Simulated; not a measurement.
Input

```
crystal:
  lattice:
    - [2.3271151653, 1.3435605671, 18.9387880647]
    - [-2.3271151653, 1.3435605671, 18.9387880647]
    - [0.0, -2.6871211342, 18.9387880647]
  atoms:
    - { symbol: Mg, position: [0.9998716319, 0.9998716319, 0.9998716319] }
    - { symbol: Mg, position: [0.7994512108, 0.7994512108, 0.7994512108] }
    - { symbol: Cd, position: [0.6005294558, 0.6005294558, 0.6005294558] }
    - { symbol: Cd, position: [0.199677875, 0.199677875, 0.199677875] }
    - { symbol: Cd, position: [0.4001820567, 0.4001820567, 0.4001820567] }
    - { symbol: Te, position: [0.6510105562, 0.6510105562, 0.6510105562] }
    - { symbol: Te, position: [0.2500288115, 0.2500288115, 0.2500288115] }
    - { symbol: Te, position: [0.8491172222, 0.8491172222, 0.8491172222] }
    - { symbol: Te, position: [0.4506020455, 0.4506020455, 0.4506020455] }
    - { symbol: Te, position: [0.0495291343, 0.0495291343, 0.0495291343] }
basis:
  ecutwfc: 500
kpoints:
  mp_grid: { grid: [6, 6, 6] }
  band_path:
    path:
      - [[0.0, 0.0, 0.0], [-0.5, -0.5, -0.5], [-0.5, -0.17002187, -0.82997813]]
      - [[-0.17002187, 0.17002187, -0.5], [0.0, 0.0, -0.5], [0.0, 0.0, 0.0], [0.0, 0.33501094, -0.33501094]]
      - [[-0.33501094, 0.0, -0.66498906], [-0.5, 0.0, -0.5], [0.0, 0.0, 0.0]]
    npoints: 14
hamiltonian:
  xc: r2scan
scf:
  occupations: { method: gaussian, width: 0.02 }
  n_extra_bands: 25
output:
  forces: true
  stress: true
  eigenvalues: true
  populations: true
  dos: { projected: true, de: 0.02, nscf_kmesh: { grid: [9, 9, 9] } }
  bader: true
  write_density: true
  write_potential: true
  elf: true
  volumetric_format: npy
```

Command:

```sh
dft run input.yaml --threads 4 --pin off --max-ram 8192MiB --backend cpu --events-out ev --progress --plain --runs-dir out
```

Below, planes, directions and counts refer to the conventional cell (a = 4.65 Å, b = 4.65 Å, c = 56.82 Å, α = 90.00°, β = 90.00°, γ = 120.00°).

Space group R3m; a structure generated by program, which may or may not match a known phase.

The calculation used an electronic-structure code, DFT r2SCAN, scalar-relativistic, plane waves, PAW.

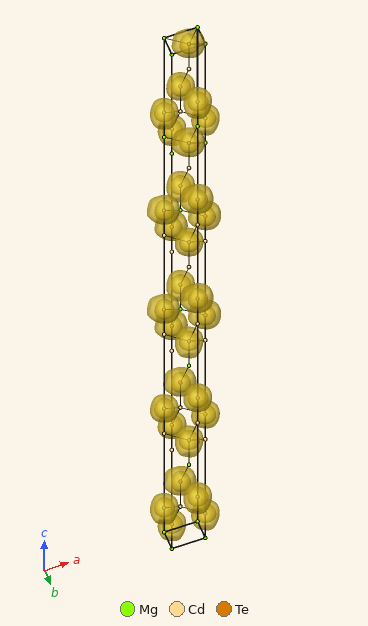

Mg$_{2}$Cd$_{3}$Te$_{5}$. Isosurface of the electron localisation function at 0.6 (yellow), seen at an oblique angle. Core shells and regions of very low density are left out. Sticks mark near contacts.

In a PAW calculation such maps are meaningful between the atoms, not at the nuclei.

What do the ELF domains correspond to?

Answer. The surface consists of 15 regions wrapped around Te (the valence shell of each), counted in one cell of 30 atoms. Any copies at cell faces, edges or corners count once. Profiles from the grid: Mg–Te (2.82 Å): the ELF peaks at about 0.90 in the valence shell of Te, 1.4 Å from its nucleus, and is about 0.90 at the midpoint. Cd–Te (2.86 Å): the ELF is about 0.50 at the midpoint and 0.15 at its lowest between the atoms.

Does the calculation make it a metal, or give it a gap?

Answer. It is gapped, with a Kohn–Sham gap of 1.6 eV on the k-point mesh, an upper bound to the gap of this method.

The r2SCAN single point behind this (10 atoms in its input) took 6.2 min of wall time on 4 threads of Intel Xeon Platinum 8259CL (Skylake/Cascade Lake), with a peak memory of 3.8 GiB. The host was shared with other jobs. The program was a development build.
